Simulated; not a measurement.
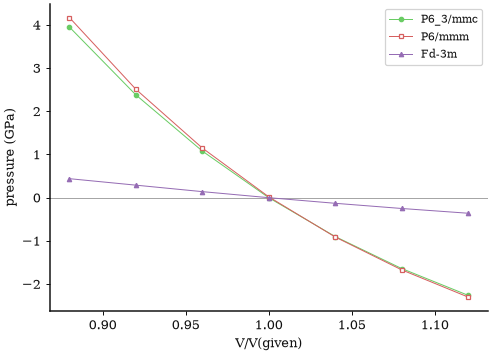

Figure. Pressure against V/V(given), with one curve for each structure, for Yb.

Settings that differ: P6_3/mmc: k mesh 12×12×3; P6/mmm: k mesh 8×8×11; Fd-3m: k mesh 8×8×8; V(given) differs: P6_3/mmc 29.66 Å³/atom, P6/mmm 29.37 Å³/atom, Fd-3m 65.66 Å³/atom.

The fitted equilibrium volumes, smallest first, are P6/mmm 29.27, P6_3/mmc 29.57, Fd-3m 66.18 Å³/atom. The fitted bulk moduli, smallest first, are Fd-3m 3.2, P6_3/mmc 24.5, P6/mmm 25.8 GPa. For P6_3/mmc, the pressure falls from 3.95 GPa at V/V(given) 0.88 to −2.26 GPa at 1.12, and changes sign near 1.00. For P6/mmm, the pressure falls from 4.17 GPa at V/V(given) 0.88 to −2.30 GPa at 1.12, and changes sign near 1.00. For Fd-3m, the pressure falls from 0.44 GPa at V/V(given) 0.88 to −0.36 GPa at 1.12, and changes sign near 1.00.

Calculation: plane-wave DFT, scalar-relativistic PAW made under PBE with cores redone for the functional, no dispersion; the given relaxed cell is scaled uniformly, energy at zero smearing counts from the unscaled cell, pressure at the given Fermi-Dirac smearing is positive in compression. Level: LDA, no spin polarisation.

```json
{"setting": "wave cutoff", "value": "420 eV"}
{"setting": "smearing width", "value": "0.1 eV"}
```

Timing: 21 timed runs behind this (inputs of 2 to 4 atoms) took 4.4 to 13 s of wall time each (median 7.1 s), on 2 threads of Arm Neoverse V1 or Arm Neoverse V2. The hosts were shared, and the program was a development build.
